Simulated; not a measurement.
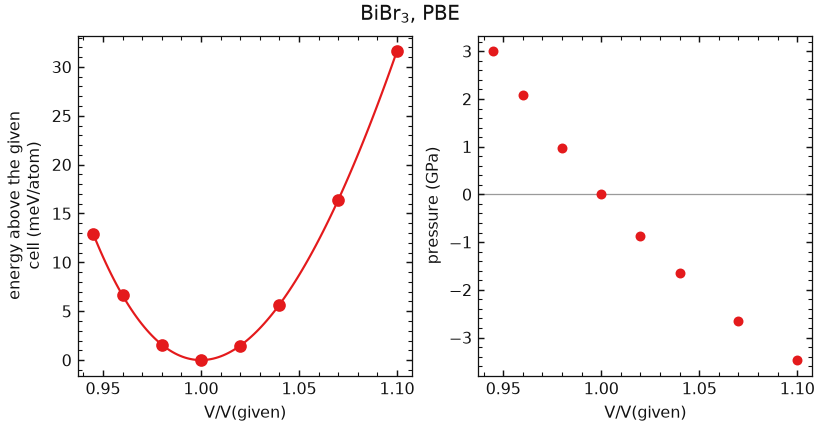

The picture above shows the energy above the given cell and pressure against V/V(given) for BiBr₃, space group Fm-3m (No. 225) (cell built by us, not taken from a database).

Cell as given: a = 5.312 Å, b = 5.312 Å, c = 5.312 Å, α = 60.00°, β = 60.00°, γ = 60.00°; 4 atoms.

Computed with an electronic-structure code: plane-wave density functional theory, PAW datasets, Gaussian smearing 0.05 eV: equation of state, the given cell scaled in volume with shape and atoms relaxed at each volume (as far as symmetry leaves them free); third-order Birch-Murnaghan fit. Level: PBE, no spin polarisation.

PAW set soft_2; wave cutoff 420 eV; k mesh 8×8×8.

V(given) is 26.50 Å³/atom.

How stiff is the solid, and where is its volume at rest?

A third-order Birch–Murnaghan fit gives V0 = 26.50 Å³/atom, B0 = 46.2 GPa and B′ = 5.0.

What does the pressure do across the range?

It falls from 3.006 GPa at V/V(given) 0.945 to −3.473 GPa at 1.100, and changes sign near 1.000.

Limits of the calculation: the elastic constants find this structure unstable.

The computed values:

| V/V(given) | energy above the given cell (meV/atom) | pressure (GPa) |
| --- | --- | --- |
| 0.945 | 12.92 | 3.006 |
| 0.960 | 6.62 | 2.086 |
| 0.980 | 1.58 | 0.980 |
| 1.000 | 0.00 | −0.001 |
| 1.020 | 1.47 | −0.873 |
| 1.040 | 5.67 | −1.646 |
| 1.070 | 16.38 | −2.644 |
| 1.100 | 31.63 | −3.473 |

Time and hardware: 8 of the runs behind this (PBE single point; inputs of 4 atoms) needed 2.2 to 22 s of wall time each (median 2.4 s), on 2 threads of Arm Neoverse V1. Launch command: `dft run input.yaml --threads 2 --pin off --max-ram 2662MiB --backend cpu --events-out ev --progress --plain --runs-dir out`. The hosts were shared, so the times are rough. The program was a development build.
